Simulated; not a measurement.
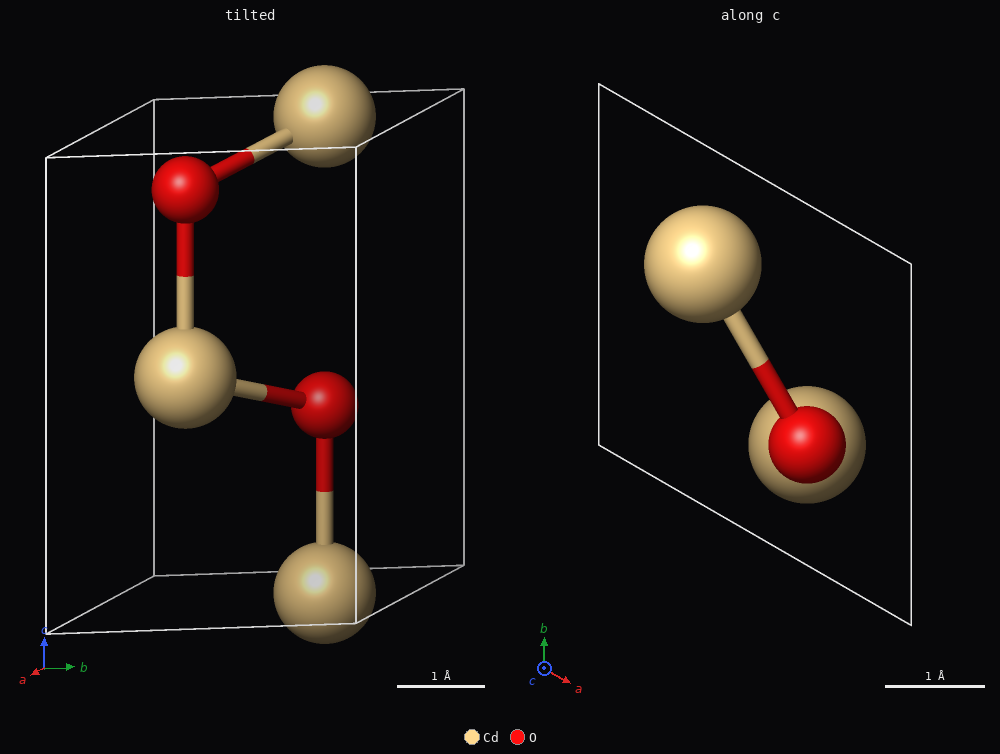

Drawn in the ball-and-stick manner and seen slightly off an axis and along the c axis. The conventional unit cell is outlined; an atom on or near a face, edge or corner is repeated at each equivalent position.

CdO, wurtzite, space group P6_3mc (No. 186), a = 3.650 Å, b = 3.650 Å, c = 5.635 Å, α = 90.00°, β = 90.00°, γ = 120.00°. It derives from a structure type filled with these elements by a generator (whether the compound takes this form wasn't checked). Earlier steps of the study may have refined or changed the cell and positions. It went into a calculation with the program.

This one geometry was computed with an electronic-structure code (DFT, plane waves, PAW) at three levels of theory: PBE0, r2SCAN and HSE06. It was relaxed beforehand with r2SCAN.

How does the band gap change with the level of theory?

Answer. r2SCAN: a gap of 0.18 eV, direct; HSE06: a gap of 1.12 eV, direct; PBE0: a gap of 1.76 eV, direct.

Collect the results in a table.

Answer.
| level | cutoff (eV) | k-mesh of the run's cell | gap (eV) | pressure (GPa) |
| --- | --- | --- | --- | --- |
| PBE0 | 420 | 6×6×4 | 1.76 | 0.0 |
| r2SCAN | 500 | 12×12×4 | 0.18 | 0.0 |
| HSE06 | 420 | 6×6×2 | 1.12 | 0.1 |

Gaps are taken on the k-mesh, the band path or extra points of each run.

Timing: 3 timed runs behind this (inputs of 4 atoms) took 4.2 to 41 s of wall time each, on 4 threads of Intel Xeon 6975P-C (Granite Rapids) or Intel Xeon Platinum 8488C (Sapphire Rapids). The hosts were shared, so the times are rough. The program was a development build.
